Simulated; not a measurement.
WSe2 (space group P-3m1, No. 164): the input geometry of an electronic-structure calculation (not necessarily at equilibrium); the starting structure was generated, so it need not be a known form of this composition.

```cif
data_structure
_symmetry_space_group_name_H-M 'P 1'
_symmetry_Int_Tables_number 1
_cell_length_a 3.3153
_cell_length_b 3.3153
_cell_length_c 6.5192
_cell_angle_alpha 90.000
_cell_angle_beta 90.000
_cell_angle_gamma 120.000
_cell_volume 62.06
loop_
_atom_site_label
_atom_site_type_symbol
_atom_site_fract_x
_atom_site_fract_y
_atom_site_fract_z
_atom_site_occupancy
W1 W 0.00000 0.00000 0.00000 1
Se1 Se 0.33333 0.66667 0.25717 1
Se2 Se 0.66667 0.33333 0.74283 1
```

Describe how the polyhedra about W are linked (bonds: Se–W below 2.9 Å).

W: WSe6 octahedron, sharing edges with six neighbours.

They form layers of edge-sharing octahedra parallel to (001).

Centre to centre across a shared edge: 3.32 Å.

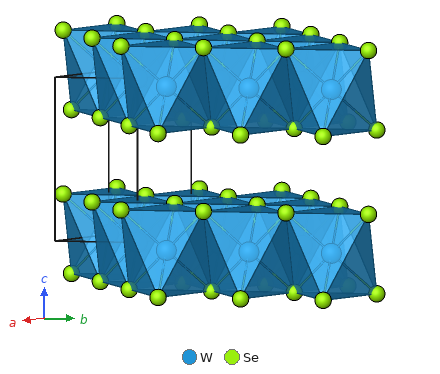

Polyhedra are drawn about W (bonds: Se–W below 2.9 Å); other atoms are plain spheres.

Time and hardware: the HSE06 single point behind this (3 atoms in its input) needed 26 s on 4 threads (processor not recorded). Launch command: `dft run input.yaml --threads 4 --pin off --max-ram 3686MiB --backend cpu --events-out ev --progress --plain --runs-dir out`. The program was a development build.
